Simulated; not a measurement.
Consider O.

```yaml
crystal:
  lattice:
    - [1.99714, 0.00000, 0.00000]
    - [0.00000, 1.99714, 0.00000]
    - [0.00000, 0.00000, 1.99714]
  atoms:
    - { symbol: O, position: [0.00000, 0.00000, 0.00000] }
```

Space group Pm-3m.

The calculation used DFT, PBE, PAW with the program's default frozen-core files, scalar-relativistic.

### What can the converged valence pseudo-density and electron localisation function tell about the bonding?

O–O (2.00 Å): the density is about 0.48 e/Å³ at the midpoint; the ELF peaks at about 0.85 in the valence shell of O, 0.5 Å from its nucleus, and drops to about 0.20 between the two atoms.

### Metal or insulator at this level of theory?

It has no gap at the Fermi level at this level of theory.

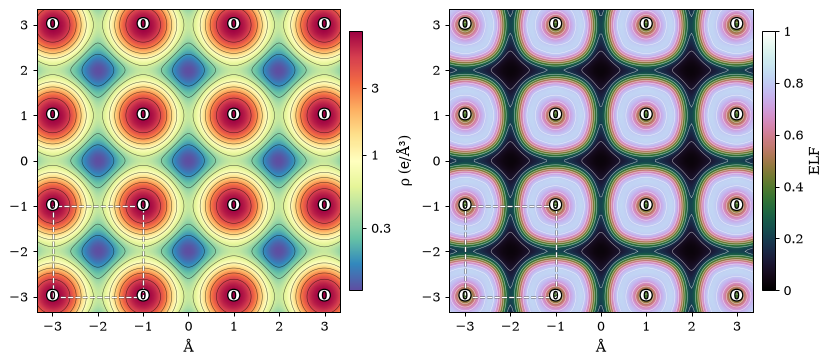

Computed valence pseudo-density and electron localisation function on the (100) plane of the conventional cell, in this order. 

The density is the valence pseudo-density of a PAW calculation; it isn't the true density close to the nuclei.

Timing: the run behind this took 5.9 s on one thread of Arm Neoverse N1, with a peak memory of 0.27 GiB. Command: `dft run input.yaml --threads 1 --pin off --max-ram 2048MiB --backend cpu --events-out ev --progress --plain --runs-dir out`. The host was shared, and the program was a development build.
